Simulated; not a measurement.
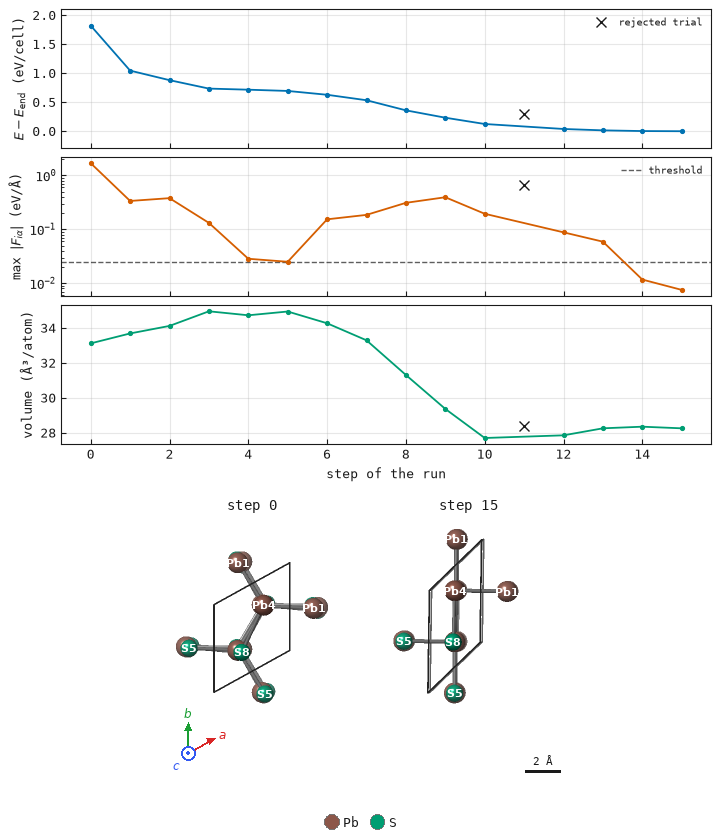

First and last geometry of a relaxation of crystalline PbS (a generated structure, set up in P1) (coarse preliminary run), with the history of the run. A ball-and-stick model of the cell of the calculation, reduced to other axes, seen along the c axis. Lengths and directions refer to the drawn axes.

Method: DFT PBE, scalar-relativistic, plane waves, PAW. Settings: plane-wave cutoff 420 eV; k-point mesh 3 × 3 × 1; occupations gaussian; smearing width 0.1 eV; no spin polarisation; cell and atoms relaxed; force threshold 0.025 eV/Å; at most 60 steps.

> Read the history and describe the run.

The run was cut off at its time limit before the program reported convergence, but its last step already meets the force threshold: the largest component is 0.0075 eV/Å against 0.025 eV/Å. The pressure is within 0.01 GPa of its target. The energy falls by 1.820 eV per cell of the calculation in 14 accepted moves (15 points after the start). Largest force component: 1.7 eV/Å at the start, 0.0075 eV/Å at the end. Pressure: 1.46 GPa at the start and 0.01 GPa at the end. The line search rejected the trial step at point 11 of the run, counted from 0. The atom that moves furthest relative to the cell is an S atom (0.68 Å in a general direction near [−3 1 1]). By element the largest moves are S 0.68 Å, Pb 0.58 Å. Cell: a 4.988 → 4.172 Å (−16.4 %), b 5.039 → 5.893 Å (+16.9 %), c 12.044 → 12.981 Å (+7.8 %), α 89.7° → 90.0°, β 89.1° → 90.0°, γ 61.1° → 45.1°. Volume −14.7 %. Some distances before and after: Pb–S 5.946 → 3.021 Å, Pb–S 5.829 → 3.018 Å, Pb–S 5.797 → 3.022 Å, Pb–S 5.628 → 3.023 Å. New near contacts form: Pb–S (5.63 → 3.02 Å), Pb–S (5.80 → 3.02 Å), Pb–S (5.83 → 3.02 Å), Pb–S (5.95 → 3.02 Å). Near contacts open: Pb–S (2.72 → 3.67 Å). Among the angles between lasting bonds that change: S–Pb–S 115.3° → 163.6°, Pb–S–Pb 115.3° → 163.6°, Pb–S–Pb 118.5° → 163.6°. The space group stays P1 (No. 1).

| step | E − E(0), meV/atom | largest force component, eV/Å | pressure, GPa | volume, Å³/atom | note |
| --- | --- | --- | --- | --- | --- |
| 0 | 0.00 | 1.6894 | 1.46 | 33.118 |  |
| 1 | -96.93 | 0.3366 | 0.04 | 33.686 |  |
| 2 | -117.47 | 0.3793 | 0.08 | 34.117 |  |
| 3 | -135.62 | 0.1318 | -0.30 | 34.953 |  |
| 4 | -138.00 | 0.0285 | 0.05 | 34.725 |  |
| 5 | -140.70 | 0.0250 | -0.37 | 34.941 |  |
| 6 | -148.96 | 0.1535 | -0.39 | 34.268 |  |
| 7 | -160.74 | 0.1856 | -0.79 | 33.294 |  |
| 8 | -182.49 | 0.3106 | -1.09 | 31.310 |  |
| 9 | -198.35 | 0.3944 | 0.64 | 29.368 |  |
| 10 | -211.90 | 0.1947 | 1.22 | 27.704 |  |
| 11 | -190.39 | 0.6586 | -0.45 | 28.415 | rejected |
| 12 | -222.64 | 0.0880 | 0.58 | 27.856 |  |
| 13 | -225.61 | 0.0590 | 0.16 | 28.258 |  |
| 14 | -227.12 | 0.0117 | -0.20 | 28.351 |  |
| 15 | -227.47 | 0.0075 | 0.01 | 28.257 |  |

The PBE cell relaxation behind this (8 atoms in its input) was stopped at its time limit after 1.8 min of wall time on one thread of Arm Neoverse V2, with a peak memory of 0.44 GiB. Launch command: `dft run input.yaml --threads 1 --pin off --max-ram 2560MiB --backend cpu --events-out ev --progress --plain --runs-dir out`. The host was shared, and the program was a development build.
